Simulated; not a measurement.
# C: a changed input and its effect

System: C (4 atoms in the cell).
Method of run 1: DFT, r2SCAN, plane waves, PAW, no spin polarisation.

The structure was built on a prototype by a generator. The geometry comes from this level: r2SCAN (a point of a series of strains). Text and figures count atoms from 1; the logs count them from 0 in places.

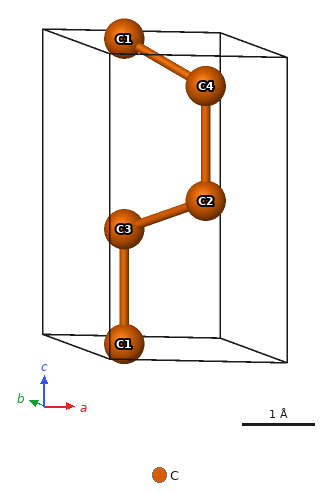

The structure as given in the input (ball-and-stick view of the cell of the calculation, seen slightly off an axis; atoms are numbered from 1 in the order of the input). Near neighbours in the crystal (not all of them lie inside the picture): C has 4 C at 1.54 to 1.62 Å.

**The input, run 1**
```yaml
crystal:
  lattice:
    - [2.503195371, 0.0, 0.0]
    - [-1.2515976855, 2.1678307819, 0.0]
    - [0.0, 0.0, 4.3114446039]
  atoms:
    - { symbol: C, position: [0.3333333333, 0.6666666667, -0.0003803633] }
    - { symbol: C, position: [0.6666666667, 0.3333333333, 0.4996196367] }
    - { symbol: C, position: [0.3333333333, 0.6666666667, 0.3753803633] }
    - { symbol: C, position: [0.6666666667, 0.3333333333, 0.8753803633] }
kpoints:
  mp_grid: { grid: [12, 12, 6] }
  band_path:
    path:
      - [0.0, 0.0, 0.0]
      - [0.5, 0.0, 0.0]
      - [0.3333333333, 0.3333333333, 0.0]
      - [0.0, 0.0, 0.5]
      - [0.5, 0.0, 0.5]
      - [0.3333333333, 0.3333333333, 0.5]
    npoints: 1
hamiltonian:
  xc: r2scan
scf:
  occupations: { method: fixed }
  n_extra_bands: 5
output:
  forces: true
  stress: true
  eigenvalues: true
  write_density: true
  write_potential: true
  elf: true
  volumetric_format: npy
```

Command:
```bash
dft run input.yaml --threads 4 --pin off --max-ram 3686MiB --backend cpu --events-out ev --progress --plain --runs-dir out
```

Hardware: 4 threads of Arm Neoverse N1, 90 GiB of memory available, shared host.

**Output, shortened to warnings, some set-up lines, iterations and results (run 1)**
```
Basis set: ecut = 500 eV, 597 PW (Γ), exchange–correlation on 80×80×128 points (64 copies of the dense FFT grid, shifted against one another)
Symmetry: 24 space group operations
k-points: 76 of 864
Initial density: superposition of atomic densities (neutral atoms: chi_scale 0, normalization atom), corrected by the library's trained network
[...]
SCF iter   1: F=—  HF=-1005.906052 eV  |F-HF|=—  |Δ(HF+E_count)|=         —  Δρ=9.81e-3  dr2=7.68e-3  dr2_τ=6.97e-1  ethr=1.77e-3  ⟨swp⟩=5.0  Hψ=5004  notcnv=0  defer=215
SCF iter   2: F=—  HF=-1006.011126 eV  |F-HF|=—  |Δ(HF+E_count)|=   1.05e-1  Δρ=5.75e-3  dr2=2.37e-3  dr2_τ=1.27e-4  ethr=4.80e-5  ⟨swp⟩=2.1  Hψ=2381  notcnv=0  defer=219
SCF iter   3: F=—  HF=-1006.011004 eV  |F-HF|=—  |Δ(HF+E_count)|=   1.22e-4  Δρ=9.30e-4  dr2=6.79e-5  dr2_τ=1.48e-5  ethr=1.48e-5  ⟨swp⟩=2.9  Hψ=1659  notcnv=0  defer=221
SCF iter   4: F=—  HF=-1006.011022 eV  |F-HF|=—  |Δ(HF+E_count)|=   1.80e-5  Δρ=9.79e-5  dr2=5.62e-7  dr2_τ=7.74e-8  ethr=4.24e-7  ⟨swp⟩=2.4  Hψ=1535  notcnv=0  defer=85
SCF iter   5: F=-1006.011023 eV  HF=-1006.011023 eV  |F-HF|=2.86e-8  |Δ(HF+E_count)|=   9.64e-7  Δρ=2.47e-5  dr2=4.41e-8  dr2_τ=7.37e-9  ethr=3.51e-9  ⟨swp⟩=2.6  Hψ=1555  …
SCF iter   6: F=-1006.011023 eV  HF=-1006.011023 eV  |F-HF|=5.27e-10  |Δ(HF+E_count)|=   3.25e-8  Δρ=3.97e-6  dr2=1.17e-9  dr2_τ=1.62e-10  ethr=2.76e-10  ⟨swp⟩=11.8  Hψ=7412  …
SCF 1 converged in 6 iterations: F = -1006.011023 eV  dr2 = 1.17e-9
NSCF: frozen V_eff on 6 k-points
SCF converged after 6 iterations
Free energy (F): -1006.011023 eV
Harris-Foulkes:  -1006.011023 eV  (|F-HF|=5.27e-10)
Internal energy: -1006.011023 eV  (E = F + TS)
E sigma→0 (E₀):  -1006.011023 eV
Fermi energy:    12.948998 eV
--- Per-component energies (eV) ---
  E_band       = 54.723740
  E_kinetic    = 364.209189
  E_local      = -249.033255  (includes V_loc(G=0)·N_el)
  E_nonlocal   = 104.439159
  E_hartree    = 55.190025
  E_xc         = -190.628887
  E_vxc        = -263.361903  (∫ρ·V_xc dr)
  E_paw        = -402.519426  (= ΣΔE_a)
  E_vpaw       = -25.821766  (= ΣTr[D̂ρ^β])
  E_aug_tail   = 0.000017  (compensation charges beyond the density's cutoff)
  E_vtau       = 13.912358  (kinetic-family band-sum trace: ∫τ·v_τ [+ j·A + Jᵃ·Aᵃ] dr)
  E_ewald      = -687.568751
  E_core_change = -0.099095  (= ΣΔE_core)
  E_smearing   = -0.000000  (= −TS)
  E_closure    = -0.000000  (closes the sum)
  Σ components = -1006.011023   (vs F -1006.011023, Δ=0.00e0)
--- Forces (eV/Å), atoms counted from 1 ---
  atom   1  C      0.00000000    -0.00000000    -0.00062157
  atom   2  C     -0.00000000     0.00000000    -0.00062157
  atom   3  C     -0.00000000    -0.00000000     0.00062157
  atom   4  C      0.00000000     0.00000000     0.00062157
  max |Σ_I F_I| component: 7.40e-17 eV/Å
--- Stress (GPa, compression-positive) ---
       -0.215585       0.000000       0.000000
       -0.000000      -0.215585       0.000000
        0.000000       0.000000     -40.103393
  P = ⅓ Tr σ = -13.5115 GPa (-135.115 kbar)
```

The input of run 2 differs as follows (lines with − go, lines with + come):
```diff
-  xc: r2scan
+  xc: pbe
-  occupations: { method: fixed }
+  occupations: { method: fermi_dirac, width: 0.02 }
```

Predict how the results change.

The total energies belong to different methods, so their difference says nothing on which is more stable or more accurate. The gap on the mesh goes from 3.79 to 3.51 eV. The pressure goes from −13.51 to −9.31 GPa. The largest force goes from 0.001 to 0.048 eV/Å. The functional changes from r2SCAN to PBE. The number of SCF iterations is the same. The default cutoff goes from 500 to 420 eV with the change. The plane waves at Γ go from 597 to 453.

**Output, shortened to warnings, some set-up lines, iterations and results (run 2)**
```
Basis set: ecut = 420 eV, 453 PW (Γ), exchange–correlation on 36×36×60 points (8 copies of the dense FFT grid, shifted against one another)
Symmetry: 24 space group operations
k-points: 76 of 864
Initial density: superposition of atomic densities (neutral atoms: chi_scale 0, normalization atom), corrected by the library's trained network
[...]
SCF iter   1: F=—  HF=-1003.048775 eV  |F-HF|=—  |Δ(HF+E_count)|=         —  Δρ=3.65e-3  dr2=1.43e-3  ethr=1.77e-3  ⟨swp⟩=5.8  Hψ=5467  notcnv=0
SCF iter   2: F=—  HF=-1003.048562 eV  |F-HF|=—  |Δ(HF+E_count)|=   2.14e-4  Δρ=1.62e-3  dr2=2.26e-4  ethr=8.95e-6  ⟨swp⟩=2.3  Hψ=2152  notcnv=0  defer=1
SCF iter   3: F=—  HF=-1003.048649 eV  |F-HF|=—  |Δ(HF+E_count)|=   8.67e-5  Δρ=2.05e-4  dr2=2.41e-6  ethr=1.41e-6  ⟨swp⟩=2.4  Hψ=1529  notcnv=0  defer=1
SCF iter   4: F=—  HF=-1003.048665 eV  |F-HF|=—  |Δ(HF+E_count)|=   1.64e-5  Δρ=1.84e-5  dr2=6.12e-8  ethr=1.50e-8  ⟨swp⟩=2.4  Hψ=1508  notcnv=0  defer=1
SCF iter   5: F=-1003.048665 eV  HF=-1003.048665 eV  |F-HF|=9.10e-10  |Δ(HF+E_count)|=   9.80e-9  Δρ=4.33e-6  dr2=2.83e-9  ethr=3.82e-10  ⟨swp⟩=2.5  Hψ=1538  notcnv=0  defer=1
SCF iter   6: F=-1003.048665 eV  HF=-1003.048665 eV  |F-HF|=1.92e-11  |Δ(HF+E_count)|=   1.34e-9  Δρ=2.73e-7  dr2=8.08e-12  ethr=1.77e-11  ⟨swp⟩=7.9  Hψ=5649  notcnv=0
SCF 1 converged in 6 iterations: F = -1003.048665 eV  dr2 = 8.08e-12
NSCF: frozen V_eff on 6 k-points
SCF converged after 6 iterations
Free energy (F): -1003.048665 eV
Harris-Foulkes:  -1003.048665 eV  (|F-HF|=1.92e-11)
Internal energy: -1003.048665 eV  (E = F + TS)
E sigma→0 (E₀):  -1003.048665 eV
Fermi energy:    14.723099 eV
--- Per-component energies (eV) ---
  E_band       = 63.513763
  E_kinetic    = 365.066146
  E_local      = -251.653849  (includes V_loc(G=0)·N_el)
  E_nonlocal   = 106.061867
  E_hartree    = 55.399131
  E_xc         = -193.820074
  E_vxc        = -240.545560  (∫ρ·V_xc dr)
  E_paw        = -396.533168  (= ΣΔE_a)
  E_vpaw       = -26.213128  (= ΣTr[D̂ρ^β])
  E_aug_tail   = 0.000033  (compensation charges beyond the density's cutoff)
  E_ewald      = -687.568751
  E_smearing   = -0.000000  (= −TS)
  E_closure    = -0.000000  (closes the sum)
  Σ components = -1003.048665   (vs F -1003.048665, Δ=0.00e0)
--- Forces (eV/Å), atoms counted from 1 ---
  atom   1  C      0.00000000    -0.00000000     0.04770014
  atom   2  C      0.00000000     0.00000000     0.04770014
  atom   3  C      0.00000000    -0.00000000    -0.04770014
  atom   4  C     -0.00000000     0.00000000    -0.04770014
  max |Σ_I F_I| component: 2.08e-17 eV/Å
--- Stress (GPa, compression-positive) ---
        3.808584       0.000000       0.000000
        0.000000       3.808584       0.000000
        0.000000       0.000000     -35.538423
  P = ⅓ Tr σ = -9.3071 GPa (-93.071 kbar)
```

**The two runs side by side**

| quantity | run 1 | run 2 |
| --- | --- | --- |
| outcome | converged | converged |
| free energy per atom (eV) | −251.5028 | −250.7622 |
| gap on the mesh (eV) | 3.79 | 3.51 |
| pressure (GPa) | −13.51 | −9.31 |
| largest force (eV/Å) | 0.001 | 0.048 |
| SCF iterations | 6 | 6 |
| irreducible k-points | 76 | 76 |
| plane waves at Γ | 597 | 453 |
| wall time (shared host) | 2.4 s | 1.3 s |
